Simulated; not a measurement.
Geometry relaxation, with input and output: NbN

The run: geometry relaxation of NbN (20 atoms in the cell). Method and program: DFT PBEsol, scalar-relativistic, plane waves, PAW.

The structure was built on a prototype by a generator; it need not be a known phase. The run did not end well. It belongs to a series of runs on one base structure; here: stacking ABACACACAC.

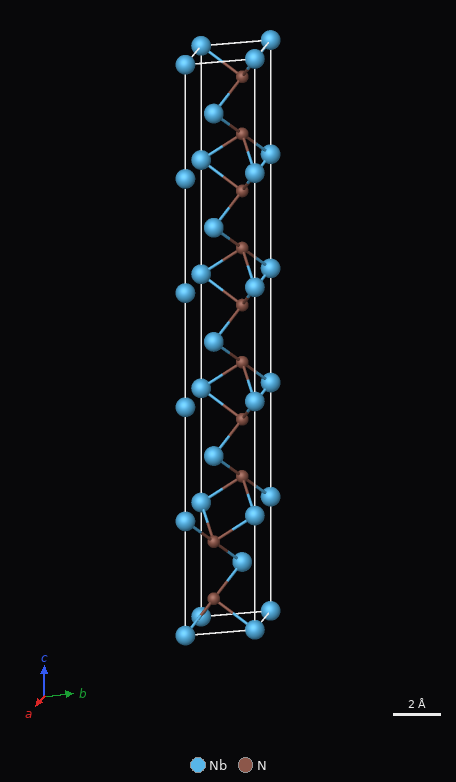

*The structure as given in the input (ball-and-stick view of the cell of the calculation, seen slightly off an axis).*

Near neighbours in the crystal (not all of them lie inside the picture): Nb has 6 N at 2.19 Å; N has 6 Nb at 2.19 Å.

Input:
```yaml
crystal:
  lattice:
    - [3.1018310115, 0.0, 0.0]
    - [-1.5509155058, 2.6862644542, 0.0]
    - [0.0, 0.0, 25.2181902939]
  atoms:
    - { symbol: Nb, position: [0.0, 0.0, 0.0] }
    - { symbol: "N", position: [0.6666666667, 0.3333333333, 0.05] }
    - { symbol: Nb, position: [0.3333333333, 0.6666666667, 0.1] }
    - { symbol: "N", position: [0.6666666667, 0.3333333333, 0.15] }
    - { symbol: Nb, position: [0.0, 0.0, 0.2] }
    - { symbol: "N", position: [0.3333333333, 0.6666666667, 0.25] }
    - { symbol: Nb, position: [0.6666666667, 0.3333333333, 0.3] }
    - { symbol: "N", position: [0.3333333333, 0.6666666667, 0.35] }
    - { symbol: Nb, position: [0.0, 0.0, 0.4] }
    - { symbol: "N", position: [0.3333333333, 0.6666666667, 0.45] }
    - { symbol: Nb, position: [0.6666666667, 0.3333333333, 0.5] }
    - { symbol: "N", position: [0.3333333333, 0.6666666667, 0.55] }
    - { symbol: Nb, position: [0.0, 0.0, 0.6] }
    - { symbol: "N", position: [0.3333333333, 0.6666666667, 0.65] }
    - { symbol: Nb, position: [0.6666666667, 0.3333333333, 0.7] }
    - { symbol: "N", position: [0.3333333333, 0.6666666667, 0.75] }
    - { symbol: Nb, position: [0.0, 0.0, 0.8] }
    - { symbol: "N", position: [0.3333333333, 0.6666666667, 0.85] }
    - { symbol: Nb, position: [0.6666666667, 0.3333333333, 0.9] }
    - { symbol: "N", position: [0.3333333333, 0.6666666667, 0.95] }
basis:
  ecutwfc: 420
kpoints:
  mp_grid: { grid: [12, 12, 2] }
hamiltonian:
  xc: pbesol
scf:
  occupations: { method: gaussian, width: 0.1 }
output:
  forces: true
  stress: true
  eigenvalues: true
  populations: true
relax:
  adjacent_minimum: "off"
  f_tol: 0.01
  max_steps: 45
  cell: { stress_tol: 0.05 }
```

Command:
```bash
dft run input.yaml --threads 1 --pin off --max-ram 2560MiB --backend cpu --events-out ev --progress --plain --runs-dir out
```

The program's output:
```
Engine: dft, x86_64-unknown-linux-gnu
Pseudopotentials: kind: paw
Pseudopotential: Nb, paw, valence charge 13, recommended cutoff 420 eV (normal), Nb.paw
Pseudopotential: N, paw, valence charge 5, recommended cutoff 420 eV (normal), N.paw
Functional definition: PBEsol
  exchange = pbesol_x
  correlation = pbesol_c
Crystal: 20 atoms, lattice volume = 210.126 Å³
Basis set: ecut = 420 eV, 4117 PW (Γ), exchange–correlation on 48×48×360 points (8 copies of the dense FFT grid, shifted against one another)
Bands: 110, of which v1, the nominal top of the filled ones, is band 90 counted from 1 (89 counted from 0)
Symmetry: 12 space group operations
Space group: P-6m2 (ITA 187), of the structure as read, at distance tolerance 5.9e-5 Å
k-points: 38 of 288 (time reversal used)
Non-local potential: Nb, projectors of the file, l = 0: 3, l = 1: 2, l = 2: 2, l = 3: 1
Non-local potential: N, projectors of the file, l = 0: 2, l = 1: 2, l = 2: 1
PAW form: soft (Blöchl's): semilocal exchange-correlation on the pseudo side does not see the compensation charge
PAW frozen core: Nb, regenerated for the run's functional, and the local potential with it (the file was generated under x = pbe(κ = 0.804, μ = 0.2195149727645171), c = pbe(β = 0.06672455060314922))
PAW frozen core: N, regenerated for the run's functional, and the local potential with it (the file was generated under x = pbe(κ = 0.804, μ = 0.2195149727645171), c = pbe(β = 0.06672455060314922))
PAW one-centre angular grid: Nb, 590 points (default); XC on 64 Gauss nodes
PAW one-centre angular grid: N, 110 points (default); XC on 64 Gauss nodes
Initial density: superposition of atomic densities (neutral atoms: chi_scale 0, normalization atom), corrected by the library's trained network
Initial wavefunctions: pseudopotential atomic-orbital guess
Functional: x = pbesol(κ = 0.804, μ = 0.12345679012345678), c = pbesol(β = 0.046)
SCF iter   1: F=—  HF=-48762.127999 eV  |F-HF|=—  |Δ(HF+E_count)|=         —  Δρ=1.74e-2  dr2=1.80e0  ethr=1.77e-3  ⟨swp⟩=4.9  Hψ=15511  notcnv=0
preconditioner: auto → Kerker (q_TF=auto, 2.659 Å⁻¹)  [metal: Δε(μ)=0.007 eV  Ē_g=8.892 eV  σ=0.100 eV  W_gap=0.04  n_scr=86 (ndim 8)  ℏωp=25.6 eV  f_vac=0.000  D(μ)=8.64/eV (n_scr^D=86)]
SCF iter   2: F=—  HF=-48762.013457 eV  |F-HF|=—  |Δ(HF+E_count)|=   1.15e-1  Δρ=6.90e-3  dr2=5.07e-1  ethr=1.00e-3  ⟨swp⟩=1.5  Hψ=4874  notcnv=0  defer=44
SCF iter   3: F=—  HF=-48761.992775 eV  |F-HF|=—  |Δ(HF+E_count)|=   2.07e-2  Δρ=1.64e-3  dr2=5.58e-2  ethr=2.82e-4  ⟨swp⟩=1.0  Hψ=3763  notcnv=0  defer=44
SCF iter   4: F=—  HF=-48761.990962 eV  |F-HF|=—  |Δ(HF+E_count)|=   1.81e-3  Δρ=5.29e-4  dr2=1.84e-3  ethr=3.10e-5  ⟨swp⟩=1.0  Hψ=3763  notcnv=0  defer=44
SCF iter   5: F=—  HF=-48761.990880 eV  |F-HF|=—  |Δ(HF+E_count)|=   8.20e-5  Δρ=2.23e-4  dr2=3.47e-4  ethr=1.02e-6  ⟨swp⟩=2.0  Hψ=4900  notcnv=0  defer=44
SCF iter   6: F=—  HF=-48761.990858 eV  |F-HF|=—  |Δ(HF+E_count)|=   2.22e-5  Δρ=7.12e-5  dr2=4.30e-5  ethr=1.93e-7  ⟨swp⟩=1.5  Hψ=4047  notcnv=0  defer=44
SCF iter   7: F=—  HF=-48761.991115 eV  |F-HF|=—  |Δ(HF+E_count)|=   2.56e-4  Δρ=1.60e-5  dr2=3.33e-6  ethr=2.39e-8  ⟨swp⟩=1.6  Hψ=4475  notcnv=0  defer=301
```

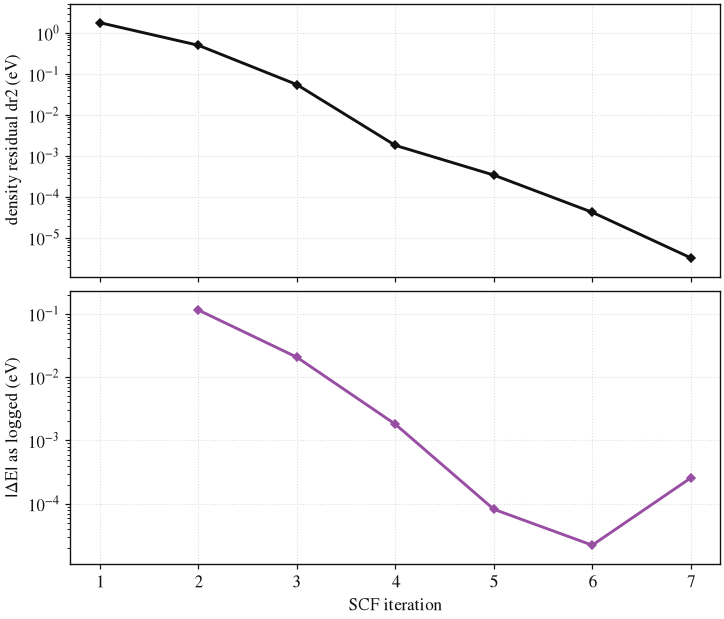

*Convergence of the self-consistent field: density residual dr2 and size of the energy change against the SCF iteration.*

The run ended after 7 iterations.

```
Error: SIGTERM received: cancelled by the caller after 7 completed SCF iterations
```

Outcome:

- outcome: stopped at the time limit
- space group (tolerance 0.01 Å): P-6m2 (187)
- hardware: 1 thread of Intel Xeon @ 2.50GHz (Skylake/Cascade Lake), 189 GiB of memory available, shared host
- wall time: 85 s
- peak memory: 0.87 GiB

The run was cut off by its time limit, so the output is incomplete.
